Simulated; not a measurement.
## Run report: BN, geometry relaxation (part 2 of 2)

Continued. System: BN (2 atoms in the cell). Method: DFT, LDA, PAW with the program's default frozen-core files, scalar-relativistic, no spin polarisation; cutoff 420 eV, 13×13×13 k-mesh, Fermi–Dirac smearing of 0.02 eV. The structure was built on a prototype by a generator; it need not be a known phase. It belongs to a series of runs on one base structure; here: bulk cell relaxed.

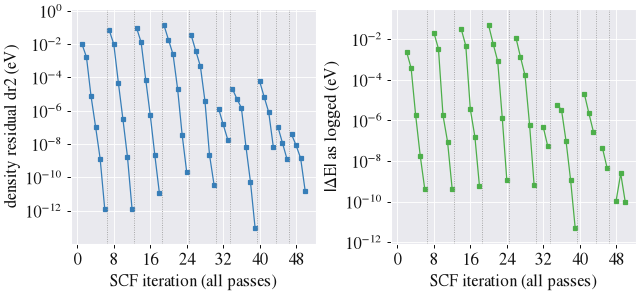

*Convergence of the self-consistent field: density residual dr2 and size of the energy change against the SCF iteration. The dotted lines part the SCF passes of the relaxation: geometry steps, rejected trials and re-solves on a re-selected basis.*

The 10 passes take 3 to 6 iterations each, 50 in all.

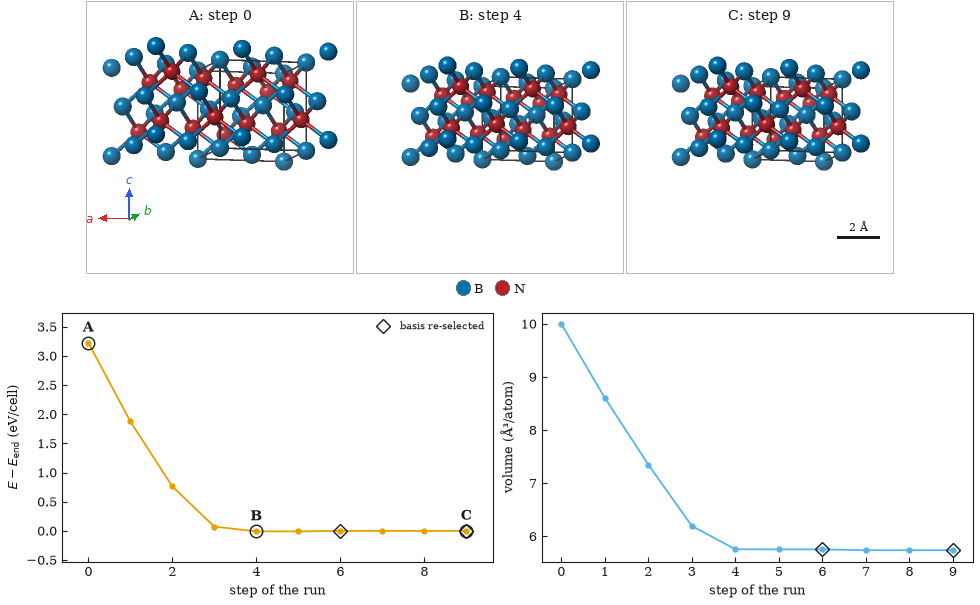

*Frames of the relaxation (ball-and-stick view of the cell 4 times as large as that of the calculation, set on its symmetry axes, repeated 2 × 2 × 1, seen at an oblique angle) above the curves, on which the letters mark them (the first geometry is step 0 here and step 1 in the log).*

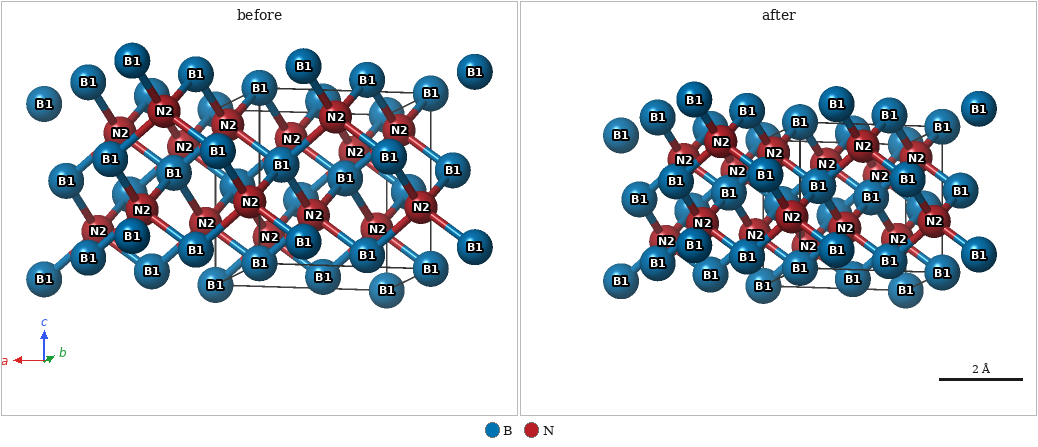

*Before (left) and after (right) the relaxation, at one scale (ball-and-stick view of the cell 4 times as large as that of the calculation, set on its symmetry axes, repeated 2 × 2 × 1, seen at an oblique angle).*

The atoms keep their places relative to the cell (all moves are under 0.005 Å). The drawn cell changes as follows: a = b = c 4.309 → 3.581 Å (−16.9 %); the volume changes by −42.6 %. Distances before and after: B1–N2 1.866 → 1.550 Å. The space group stays F-43m (No. 216). The energy falls by 3.227 eV per cell of the calculation in 7 geometry steps. All forces vanish by symmetry, so only the cell relaxes. The pressure goes from −77.16 to −0.04 GPa. The energy change given includes the shifts at the re-selections in mid-walk, which come without any move. A last SCF at the same geometry on a re-selected plane-wave basis shifts the energy by +0.4 meV per cell of the calculation. (Atoms are counted from 1 in the order of the input.)

```
basis re-selected at this cell: Δ(F+E_penalty+E_count) = +4.153e-4 eV, ΔP = -0.036 GPa vs the last step (what re-selecting the basis moved, of the pressure what is left beyond the Pulay correction that the steps carried, after the strain that the cell walked since its last selection, with what the two solves' SCF thresholds leave and, on support functions, any second-order correction that the steps lacked; it is no measure of the basis error at this ecutwfc). This SCF's stress stands 3.60e-2 GPa from its target on what of the cell is left free (relax.cell.stress_tol is 5.00e-2 GPa) and its largest allowed force component is 3.82e-17 eV/Å (relax.f_tol is 5.00e-3 eV/Å): within both
SCF converged after 4 iterations
Free energy (F): -526.468585 eV
Harris-Foulkes:  -526.468585 eV  (|F-HF|=2.16e-12)
Internal energy: -526.468585 eV  (E = F + TS)
E sigma→0 (E₀):  -526.468585 eV
Fermi energy:    13.619103 eV
--- Per-component energies (eV) ---
  E_band       = 27.363850
  E_kinetic    = 186.868049
  E_local      = -173.763260  (includes V_loc(G=0)·N_el)
  E_nonlocal   = 58.774527
  E_hartree    = 47.870611
  E_xc         = -92.987289
  E_vxc        = -116.098451  (∫ρ·V_xc dr)
  E_paw        = -191.532475  (= ΣΔE_a)
  E_vpaw       = -24.158314  (= ΣTr[D̂ρ^β])
  E_aug_tail   = 0.000098  (compensation charges beyond the density's cutoff)
  E_ewald      = -361.824726
  E_core_change = 0.125878  (= ΣΔE_core)
  E_smearing   = -0.000000  (= −TS)
  E_closure    = -0.000000  (closes the sum)
  Σ components = -526.468585   (vs F -526.468585, Δ=0.00e0)
--- Forces (eV/Å), atoms counted from 1 ---
  atom   1  B     -0.00000000    -0.00000000    -0.00000000
  atom   2  N     -0.00000000    -0.00000000    -0.00000000
  max |Σ_I F_I| component: 1.11e-16 eV/Å
--- Stress (GPa, compression-positive) ---
       -0.035990      -0.000000      -0.000000
       -0.000000      -0.035990      -0.000000
       -0.000000      -0.000000      -0.035990
  P = ⅓ Tr σ = -0.0360 GPa (-0.360 kbar)
--- Band table (eV; the first three rows and the last of 84) ---
  k-point 0: bands = ["-9.0140", "11.3917", "11.3917", "11.3917", "20.2211", "20.2211", "20.2211", "22.2668"]
  k-point 1: bands = ["-8.8661", "10.5951", "11.2282", "11.2282", "20.4539", "20.4640", "20.4640", "22.7103"]
  k-point 2: bands = ["-8.4263", "8.7050", "10.8256", "10.8256", "20.8483", "21.0480", "21.0480", "23.8083"]
  k-point 83: bands = ["-2.9223", "3.4257", "4.2416", "5.1128", "20.8311", "24.5616", "25.7899", "27.1390"]
--- Relaxed structure (8 steps of the walk, 8 accepted, 2 SCFs on fresh bases) ---
  F+E_penalty+E_count = -526.46858534 eV   max|allowed force component| = 3.816e-17 eV/Å   (the final SCF, on the basis selected at the relaxed cell)
  cell:  # Å, volume = 11.4767 Å³
    - [1.0205710217858723e-33, 1.7903150548631586, 1.7903150548631583]
    - [1.7903150548631586, -2.044318568119205e-33, 1.7903150548631583]
    - [1.7903150548631586, 1.7903150548631586, -4.508180467124216e-34]
  atoms:
    - { symbol: B, position: [5.773346305290369e-35, -1.1360455632990726e-34, -5.587109327700381e-36] }
    - { symbol: N, position: [0.25, 0.25, 0.25] }
```

**File v_z.tsv**
```
# z_ang	v_es[eV]	v_tot[eV]
# format = dft-planar-average/11
# xc	lda
# density_cutoff_ev	1680
# datasets	B=:simpson_from_first_knot:soft:shift=-760788	N=:simpson_from_first_knot:soft:shift=-528844
# lattice	0.000000000	1.790315055	1.790315055
# lattice	1.790315055	-0.000000000	1.790315055
# lattice	1.790315055	1.790315055	-0.000000000
# sites	2
# site	5	-0.000000000	0.000000000	-0.000000000
# site	7	0.895157527	0.895157527	0.895157527
0.000000	-4.077682e0	-1.839159e1
0.140660	-5.992530e0	-2.094332e1
0.281321	-6.976684e0	-2.228623e1
0.421981	-6.771431e0	-2.215212e1
0.562642	-5.367776e0	-2.056748e1
0.703302	-3.062702e0	-1.787663e1
0.843963	-2.525952e-1	-1.452089e1
0.984623	2.802268e0	-1.080469e1
1.125283	5.932753e0	-6.944919e0
1.265944	8.759620e0	-3.384082e0
1.406604	1.072466e1	-7.706377e-1
1.547265	1.147440e1	4.403491e-1
1.687925	1.090910e1	7.667501e-2
1.828586	9.239141e0	-1.668613e0
1.969246	6.716179e0	-4.525927e0
2.109907	3.843032e0	-7.973518e0
2.250567	1.080040e0	-1.151560e1
2.391227	-1.598964e0	-1.507912e1
```

**Trajectory as extended XYZ (Å, eV, eV/Å), 10 frames, from step=1 to step=10**
```
2
Lattice="0.0000 2.1544 2.1544 2.1544 0.0000 2.1544 2.1544 2.1544 0.0000" Properties=species:S:1:pos:R:3:forces:R:3 step=1 energy=-523.24198 pressure_GPa=-77.16
B     0.0000    0.0000    0.0000    0.0000   0.0000   0.0000
N     1.0772    1.0772    1.0772    0.0000   0.0000   0.0000
2
Lattice="0.0000 2.0494 2.0494 2.0494 0.0000 2.0494 2.0494 2.0494 0.0000" Properties=species:S:1:pos:R:3:forces:R:3 step=2 energy=-524.59318 pressure_GPa=-75.42
B     0.0000    0.0000    0.0000    0.0000   0.0000   0.0000
N     1.0247    1.0247    1.0247    0.0000   0.0000   0.0000
2
Lattice="0.0000 1.9444 1.9444 1.9444 0.0000 1.9444 1.9444 1.9444 0.0000" Properties=species:S:1:pos:R:3:forces:R:3 step=3 energy=-525.70744 pressure_GPa=-62.05
B     0.0000    0.0000    0.0000    0.0000   0.0000   0.0000
N     0.9722    0.9722    0.9722    0.0000   0.0000   0.0000
2
Lattice="0.0000 1.8367 1.8367 1.8367 0.0000 1.8367 1.8367 1.8367 0.0000" Properties=species:S:1:pos:R:3:forces:R:3 step=4 energy=-526.39634 pressure_GPa=-25.75
B     0.0000    0.0000    0.0000    0.0000   0.0000   0.0000
N     0.9183    0.9183    0.9183    0.0000   0.0000   0.0000
2
Lattice="0.0000 1.7922 1.7922 1.7922 0.0000 1.7922 1.7922 1.7922 0.0000" Properties=species:S:1:pos:R:3:forces:R:3 step=5 energy=-526.47750 pressure_GPa=-0.18
B     0.0000    0.0000    0.0000    0.0000   0.0000   0.0000
N     0.8961    0.8961    0.8961    0.0000   0.0000   0.0000
2
Lattice="0.0000 1.7920 1.7920 1.7920 0.0000 1.7920 1.7920 1.7920 0.0000" Properties=species:S:1:pos:R:3:forces:R:3 step=6 energy=-526.47754 pressure_GPa=-0.00
B     0.0000    0.0000    0.0000    0.0000   0.0000   0.0000
N     0.8960    0.8960    0.8960    0.0000   0.0000   0.0000
2
Lattice="0.0000 1.7920 1.7920 1.7920 0.0000 1.7920 1.7920 1.7920 0.0000" Properties=species:S:1:pos:R:3:forces:R:3 step=7 energy=-526.46862 pressure_GPa=-1.15
B     0.0000    0.0000    0.0000    0.0000   0.0000   0.0000
N     0.8960    0.8960    0.8960    0.0000   0.0000   0.0000
2
Lattice="0.0000 1.7902 1.7902 1.7902 0.0000 1.7902 1.7902 1.7902 0.0000" Properties=species:S:1:pos:R:3:forces:R:3 step=8 energy=-526.46901 pressure_GPa=0.05
B     0.0000    0.0000    0.0000    0.0000   0.0000   0.0000
N     0.8951    0.8951    0.8951    0.0000   0.0000   0.0000
2
Lattice="0.0000 1.7903 1.7903 1.7903 0.0000 1.7903 1.7903 1.7903 0.0000" Properties=species:S:1:pos:R:3:forces:R:3 step=9 energy=-526.46900 pressure_GPa=-0.00
B     0.0000    0.0000    0.0000    0.0000   0.0000   0.0000
N     0.8952    0.8952    0.8952    0.0000   0.0000   0.0000
2
Lattice="0.0000 1.7903 1.7903 1.7903 0.0000 1.7903 1.7903 1.7903 0.0000" Properties=species:S:1:pos:R:3:forces:R:3 step=10 energy=-526.46858 pressure_GPa=-0.04
B     0.0000    0.0000    0.0000    0.0000   0.0000   0.0000
N     0.8952    0.8952    0.8952    0.0000   0.0000   0.0000
```

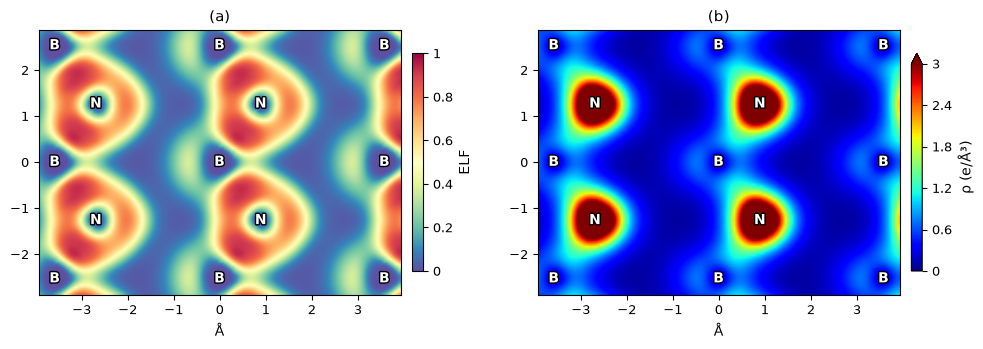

*(a) electron localisation function; (b) valence pseudo-density on the (110) plane of the conventional cell.*

Away from the nuclei the density in this plane falls to 0.09 e/Å³ at its lowest. The fields are those of the smooth PAW valence density.

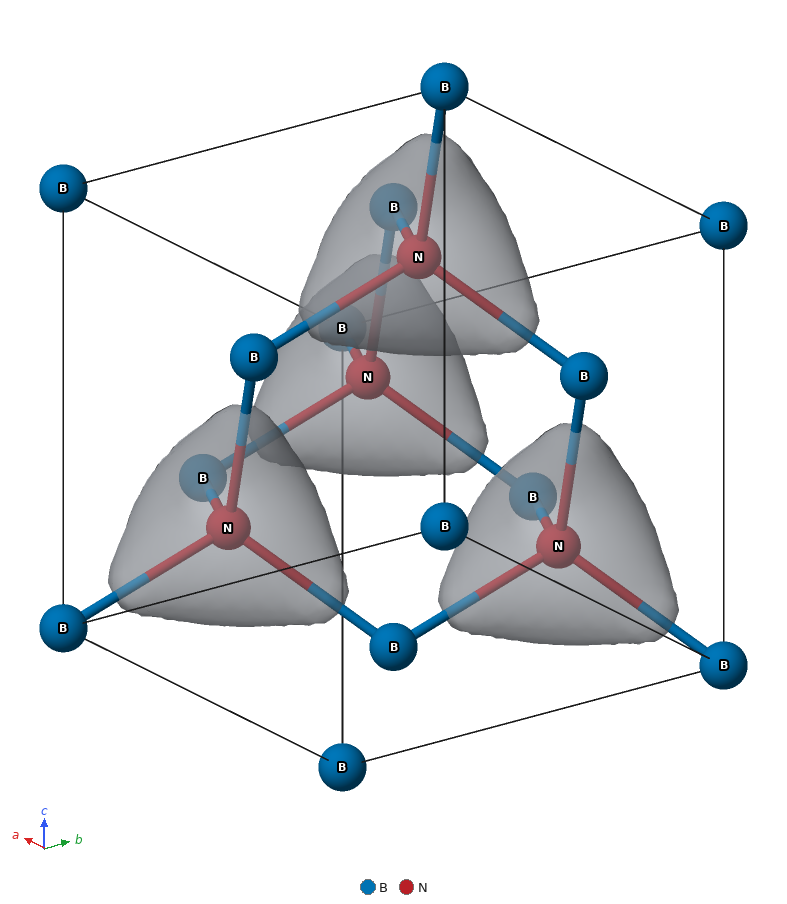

*Isosurface of the valence electron density at 1 e/Å³ (grey), seen at an oblique angle. Sticks mark near contacts. The outline is the cell set on symmetry axes.*

At this value the density breaks into separate islands; it holds about 50 % of the electrons treated as valence. On the grid the lowest density along these lines, outside the cores, is 1.2 e/Å³ (B–N, 1.55 Å).

The run was set up as follows.

**The input**
```yaml
crystal:
  lattice:
    - [0.0, 2.15443469, 2.15443469]
    - [2.15443469, 0.0, 2.15443469]
    - [2.15443469, 2.15443469, 0.0]
  atoms:
    - { symbol: B, position: [0.0, 0.0, 0.0] }
    - { symbol: "N", position: [0.25, 0.25, 0.25] }
kpoints:
  mp_grid: { grid: [13, 13, 13] }
scf:
  occupations: { method: fermi_dirac, width: 0.02 }
hamiltonian:
  xc: lda
  pseudopotentials: { kind: paw }
output:
  forces: true
  stress: true
  write_density: true
  write_potential: true
  elf: true
  volumetric_format: npy
relax:
  f_tol: 0.005
  max_steps: 40
  cell: {}
```

Launched with:
```bash
dft run input.yaml --threads 2 --pin off --max-ram 4096MiB --backend cpu --events-out ev --progress --plain --runs-dir out
```

**Results in brief**

| quantity | value |
| --- | --- |
| outcome | converged |
| space group (tolerance 0.01 Å) | F-43m (216) |
| electrons treated | 8 |
| free energy | −526.4686 eV |
| Fermi energy | 13.619 eV |
| gap on the k-point mesh | 4.47 eV |
| pressure | −0.04 GPa |
| final volume | 11.48 Å³ |
| largest force (length of the vector) at the end | under 0.001 eV/Å |
| final cell | a = 2.532 Å, b = 2.532 Å, c = 2.532 Å, α = 60.00°, β = 60.00°, γ = 60.00° |
| hardware | 2 threads of Arm Neoverse V1, 24 GiB of memory available, shared host |
| wall time | 7.6 s (CPU time 14 s) |
| peak memory | 0.29 GiB |
